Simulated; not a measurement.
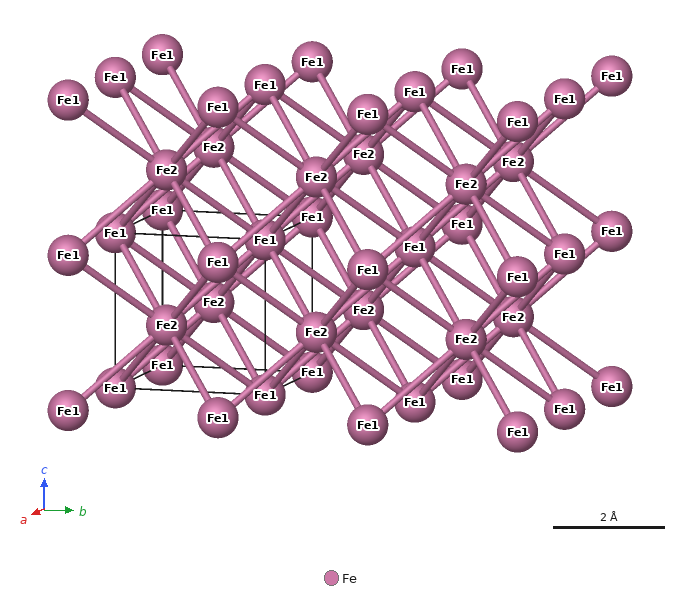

**Figure 1.** The structure as given in the input (ball-and-stick view of the cell of the calculation, repeated 2 × 3 × 2, seen slightly off an axis; atoms are numbered from 1 in the order of the input). Near neighbours in the crystal (not all of them lie inside the picture): Fe has 8 Fe at 2.45 Å.

**What a change does: single-point calculation on Fe**

System: Fe (Im-3m, 2 atoms in the cell).
Method of run 1: DFT, PBE, all-electron LAPW, scalar-relativistic, spin-polarised.

Text and figures count atoms from 1; the logs count them from 0 in places.

## Input, run 1
```yaml
crystal:
  lattice:
    - [2.8313533229, 0.0, 0.0]
    - [0.0, 2.8313533229, 0.0]
    - [0.0, 0.0, 2.8313533229]
  atoms:
    - { symbol: Fe, position: [0.0, 0.0, 0.0], spin: 2.5 }
    - { symbol: Fe, position: [0.5, 0.5, 0.5], spin: 2.5 }
magnetization:
  spin_polarized: true
kpoints:
  mp_grid: { grid: [14, 14, 14] }
scf:
  occupations: { method: fermi_dirac, width: 0.1 }
hamiltonian:
  xc: pbe
  pseudopotentials: { kind: all_electron, lapw: { basis_error: 0.001 } }
output:
  forces: true
  stress: true
  eigenvalues: true
```

Command:
```bash
dft run input.yaml --threads 3 --pin off --max-ram 9216MiB --backend cpu --events-out ev --progress --plain --runs-dir out
```

Hardware: 3 threads of Arm Neoverse V2, 24 GiB of memory available, shared host.

## Output, shortened to warnings, some set-up lines, iterations and results (run 1)
```
Basis set: ecut = 316.3967801926338 eV, 257 PW (Γ), exchange–correlation at level 2
Symmetry: 96 space group operations
k-points: 120 of 2744
Initial density: superposition of atomic densities (chi_scale 0.1, normalization cell)
[...]
SCF iter   1: F=—  HF=-69268.030540 eV  |F-HF|=—  |Δ(HF+E_count)|=         —  Δρ=1.54e-2 (↑1.23e-2 ↓1.54e-2)  dr2=1.29e-2  dr2_m=3.29e-2  M=4.455 μB ∫|m|=4.517 μB  β_m=0.30  …
SCF iter   2: F=—  HF=-69268.118752 eV  |F-HF|=—  |Δ(HF+E_count)|=   8.82e-2  Δρ=1.06e-2 (↑8.09e-3 ↓1.06e-2)  dr2=3.91e-3  dr2_m=1.61e-2  M=4.471 μB ∫|m|=4.564 μB  β_m=0.40  …
SCF iter   3: F=—  HF=-69268.188395 eV  |F-HF|=—  |Δ(HF+E_count)|=   6.96e-2  Δρ=7.20e-3 (↑5.65e-3 ↓7.20e-3)  dr2=1.86e-3  dr2_m=7.61e-3  M=4.411 μB ∫|m|=4.547 μB  β_m=0.66  …
SCF iter   4: F=—  HF=-69268.241521 eV  |F-HF|=—  |Δ(HF+E_count)|=   5.31e-2  Δρ=6.44e-4 (↑6.32e-4 ↓6.44e-4)  dr2=2.92e-5  dr2_m=7.32e-5  M=4.319 μB ∫|m|=4.542 μB  β_m=0.76  …
SCF iter   5: F=—  HF=-69268.244705 eV  |F-HF|=—  |Δ(HF+E_count)|=         —  Δρ=6.28e-5 (↑5.11e-5 ↓6.28e-5)  dr2=1.01e-7  dr2_m=6.38e-7  M=4.319 μB ∫|m|=4.548 μB  β_m=0.88  …
SCF iter   6: F=—  HF=-69268.244832 eV  |F-HF|=—  |Δ(HF+E_count)|=   1.27e-4  Δρ=6.03e-5 (↑4.46e-5 ↓6.03e-5)  dr2=8.25e-8  dr2_m=5.47e-7  M=4.316 μB ∫|m|=4.546 μB  β_m=0.94  …
SCF iter   7: F=—  HF=-69268.244850 eV  |F-HF|=—  |Δ(HF+E_count)|=   1.73e-5  Δρ=1.19e-4 (↑1.19e-4 ↓7.46e-5)  dr2=3.87e-7  dr2_m=1.86e-6  M=4.309 μB ∫|m|=4.540 μB  β_m=0.97  …
SCF iter   8: F=—  HF=-69268.244867 eV  |F-HF|=—  |Δ(HF+E_count)|=   1.71e-5  Δρ=1.33e-5 (↑1.33e-5 ↓1.05e-5)  dr2=1.22e-9  dr2_m=2.91e-8  M=4.311 μB ∫|m|=4.541 μB  β_m=0.97  …
SCF iter   9: F=—  HF=-69268.244869 eV  |F-HF|=—  |Δ(HF+E_count)|=   1.94e-6  Δρ=2.30e-7 (↑2.30e-7 ↓1.77e-7)  dr2=5.57e-12  dr2_m=5.99e-12  M=4.312 μB ∫|m|=4.542 μB  β_m=0.94 …
SCF iter  10: F=-69268.244869 eV  HF=-69268.244869 eV  |F-HF|=0.00e0  |Δ(HF+E_count)|=   4.76e-8  Δρ=9.73e-8 (↑8.70e-8 ↓9.73e-8)  dr2=4.81e-13  dr2_m=1.55e-12  M=4.312 μB …
SCF 1 converged in 10 iterations: F = -69268.244869 eV  dr2 = 4.81e-13
SCF converged after 10 iterations
Magnetization: 4.3122 μB (18.1561 up, 13.8439 down)
Absolute magnetization: 4.5419 μB (∫|ρ↑−ρ↓|)
Spin contamination: 0.0735 ħ² per cell (⟨S²⟩ above its minimum at these occupations)
Per-site moments (μB) at R_I (Å): [(2.210298649745356, 1.2260119340914375), (2.210298649745356, 1.2260119340914375)]
Free energy (F): -69268.244869 eV
Harris-Foulkes:  -69268.244869 eV  (|F-HF|=0.00e0)
Internal energy: -69268.184307 eV  (E = F + TS)
E sigma→0 (E₀):  -69268.214588 eV
Entropy (-TS):   -0.060562 eV (-30.281 meV/atom)
Fermi energy:    18.704672 eV
--- Per-component energies (eV) ---
  E_band       = -418.611057
  E_kinetic    = 70222.035905
  E_xc         = -3045.340492
  E_electrostatic = -136444.879720  (all electrons and nuclei)
  E_smearing   = -0.060562  (= −TS)
  E_closure    = 0.000000  (closes the sum)
  E_atoms      = -69250.009230  (free atoms, spherical and without spin; not in F)
  Σ components = -69268.244869   (vs F -69268.244869, Δ=0.00e0)
  Basis errors (estimates in eV, not in F): energy 2.6e-4 per atom: plane waves 2.3e-4 (1.2e-4 summed), levels above the bands 8.1e-41, relativity 4.8e-9, radial functions 3.3e-5, core shells 6.4e-9; eigenvalues (radial functions only) 7.1e-7; not estimated: angular momenta, meshes, grids; target …
--- Forces (eV/Å), atoms counted from 1 ---
  atom   1  Fe     0.00000000     0.00000000    -0.00000000
  atom   2  Fe    -0.00000000     0.00000000     0.00000000
  max |Σ_I F_I| component: 7.49e-30 eV/Å
--- Stress (GPa, compression-positive) ---
       -0.091568       0.000000       0.000000
        0.000000      -0.091568       0.000000
        0.000000       0.000000      -0.091568
  P = ⅓ Tr σ = -0.0916 GPa (-0.916 kbar)
```

The input of run 2 differs as follows (lines with − go, lines with + come):
```diff
-  occupations: { method: fermi_dirac, width: 0.1 }
+  occupations: { method: tetrahedron_uncorrected }
+accuracy: high
```

What does this change do to the results?

The energy of run 2 (smearing taken to zero) is 13.3 meV per atom higher, the joint effect of these numerical settings. The SCF takes 13 iterations against 10.

## Output, shortened to warnings, some set-up lines, iterations and results (run 2)
```
Basis set: ecut = 316.3967801926338 eV, 257 PW (Γ), exchange–correlation at level 2
Symmetry: 96 space group operations
k-points: 120 of 2744
Initial density: superposition of atomic densities (chi_scale 0.1, normalization cell)
[...]
SCF iter   1: F=—  HF=-69268.085940 eV  |F-HF|=—  |Δ(HF+E_count)|=         —  Δρ=1.76e-2 (↑1.44e-2 ↓1.76e-2)  dr2=3.24e-2  dr2_m=3.71e-2  M=4.412 μB ∫|m|=4.485 μB  β_m=0.30  …
SCF iter   2: F=—  HF=-69268.057953 eV  |F-HF|=—  |Δ(HF+E_count)|=   2.80e-2  Δρ=9.56e-3 (↑7.69e-3 ↓9.56e-3)  dr2=2.14e-3  dr2_m=1.43e-2  M=4.489 μB ∫|m|=4.586 μB  β_m=0.30  …
SCF iter   3: F=—  HF=-69268.103078 eV  |F-HF|=—  |Δ(HF+E_count)|=   4.51e-2  Δρ=8.27e-3 (↑6.37e-3 ↓8.27e-3)  dr2=2.31e-3  dr2_m=9.95e-3  M=4.435 μB ∫|m|=4.563 μB  β_m=0.30  …
SCF iter   4: F=—  HF=-69268.137280 eV  |F-HF|=—  |Δ(HF+E_count)|=   3.42e-2  Δρ=5.52e-3 (↑5.52e-3 ↓5.24e-3)  dr2=6.27e-5  dr2_m=6.00e-3  M=4.416 μB ∫|m|=4.567 μB  β_m=0.30  …
SCF iter   5: F=—  HF=-69268.156429 eV  |F-HF|=—  |Δ(HF+E_count)|=         —  Δρ=4.36e-3 (↑4.22e-3 ↓4.36e-3)  dr2=1.46e-5  dr2_m=3.82e-3  M=4.393 μB ∫|m|=4.563 μB  β_m=0.30  …
SCF iter   6: F=—  HF=-69268.168479 eV  |F-HF|=—  |Δ(HF+E_count)|=   1.20e-2  Δρ=3.39e-3 (↑3.39e-3 ↓3.34e-3)  dr2=5.36e-6  dr2_m=2.35e-3  M=4.378 μB ∫|m|=4.563 μB  β_m=0.30  …
SCF iter   7: F=—  HF=-69268.175834 eV  |F-HF|=—  |Δ(HF+E_count)|=   7.36e-3  Δρ=2.71e-3 (↑2.63e-3 ↓2.71e-3)  dr2=3.78e-6  dr2_m=1.48e-3  M=4.364 μB ∫|m|=4.562 μB  β_m=0.30  …
SCF iter   8: F=—  HF=-69268.180433 eV  |F-HF|=—  |Δ(HF+E_count)|=   4.60e-3  Δρ=2.13e-3 (↑2.07e-3 ↓2.13e-3)  dr2=4.75e-6  dr2_m=9.14e-4  M=4.354 μB ∫|m|=4.562 μB  β_m=0.62  …
SCF iter   9: F=—  HF=-69268.188073 eV  |F-HF|=—  |Δ(HF+E_count)|=   7.64e-3  Δρ=3.72e-4 (↑3.72e-4 ↓3.33e-4)  dr2=1.24e-5  dr2_m=1.91e-5  M=4.316 μB ∫|m|=4.557 μB  β_m=0.62  …
SCF iter  10: F=—  HF=-69268.188031 eV  |F-HF|=—  |Δ(HF+E_count)|=   4.21e-5  Δρ=1.79e-4 (↑1.24e-4 ↓1.79e-4)  dr2=1.85e-6  dr2_m=4.08e-6  M=4.316 μB ∫|m|=4.559 μB  β_m=0.81  …
SCF iter  11: F=—  HF=-69268.188073 eV  |F-HF|=—  |Δ(HF+E_count)|=   4.23e-5  Δρ=1.32e-4 (↑1.32e-4 ↓7.94e-5)  dr2=1.79e-6  dr2_m=1.65e-6  M=4.311 μB ∫|m|=4.554 μB  β_m=0.91  …
SCF iter  12: F=—  HF=-69268.188064 eV  |F-HF|=—  |Δ(HF+E_count)|=   8.69e-6  Δρ=7.54e-6 (↑7.54e-6 ↓6.50e-6)  dr2=1.12e-8  dr2_m=5.59e-9  M=4.310 μB ∫|m|=4.552 μB  β_m=0.95  …
SCF iter  13: F=-69268.188064 eV  HF=-69268.188064 eV  |F-HF|=3.20e-10  |Δ(HF+E_count)|=   2.11e-8  Δρ=4.26e-7 (↑1.91e-7 ↓4.26e-7)  dr2=6.65e-12  dr2_m=1.82e-11  M=4.310 μB …
SCF 1 converged in 13 iterations: F = -69268.188064 eV  dr2 = 6.65e-12
SCF converged after 13 iterations
Magnetization: 4.3102 μB (18.1551 up, 13.8449 down)
Absolute magnetization: 4.5522 μB (∫|ρ↑−ρ↓|)
Spin contamination: 0.0770 ħ² per cell (⟨S²⟩ above its minimum at these occupations)
Per-site moments (μB) at R_I (Å): [(2.2118282568570784, 1.2260119340914375), (2.2118282568570784, 1.2260119340914375)]
Free energy (F): -69268.188064 eV
Harris-Foulkes:  -69268.188064 eV  (|F-HF|=3.20e-10)
Internal energy: -69268.187672 eV  (E = F + TS)
E sigma→0 (E₀):  -69268.188064 eV
Entropy (-TS):   -0.000392 eV (-0.196 meV/atom)
Fermi energy:    18.684284 eV
--- Per-component energies (eV) ---
  E_band       = -418.804589
  E_kinetic    = 70222.073446
  E_xc         = -3045.332405
  E_electrostatic = -136444.928714  (all electrons and nuclei)
  E_smearing   = -0.000392  (= −TS)
  E_closure    = 0.000000  (closes the sum)
  E_atoms      = -69250.009230  (free atoms, spherical and without spin; not in F)
  Σ components = -69268.188064   (vs F -69268.188064, Δ=0.00e0)
  Basis errors (estimates in eV, not in F): energy 2.8e-4 per atom: plane waves 2.3e-4 (1.2e-4 summed), levels above the bands 0.0e0, relativity 4.8e-9, radial functions 5.2e-5, core shells 6.4e-9; eigenvalues (radial functions only) 7.1e-7; not estimated: angular momenta, meshes, grids; target …
--- Forces (eV/Å), atoms counted from 1 ---
  atom   1  Fe    -0.00000000    -0.00000000    -0.00000000
  atom   2  Fe    -0.00000000     0.00000000     0.00000000
  max |Σ_I F_I| component: 7.49e-30 eV/Å
--- Stress (GPa, compression-positive) ---
       -0.056284      -0.000000      -0.000000
       -0.000000      -0.056284       0.000000
       -0.000000       0.000000      -0.056284
  P = ⅓ Tr σ = -0.0563 GPa (-0.563 kbar)
```

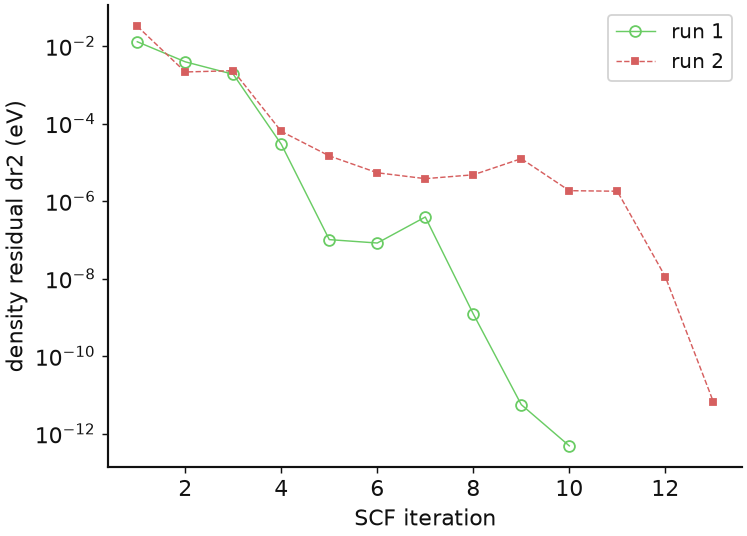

**Figure 2.** Convergence of the two runs: density residual dr2 against the SCF iteration. Run 1 takes 10 iterations in all, and run 2 takes 13.

## The two runs side by side

```csv
quantity,run 1,run 2
outcome,converged,converged
free energy per atom (eV),−34634.1224,−34634.0940
"energy per atom, smearing taken to zero (eV)",−34634.1073,−34634.0940
net moment of the cell (μB),4.31,4.31
absolute moment of the cell (μB),4.54,4.55
pressure (GPa),−0.09,−0.06
largest force (eV/Å),0.000,0.000
SCF iterations,10,13
irreducible k-points,120,120
plane waves at Γ,257,257
wall time (shared host),22 s,25 s
```
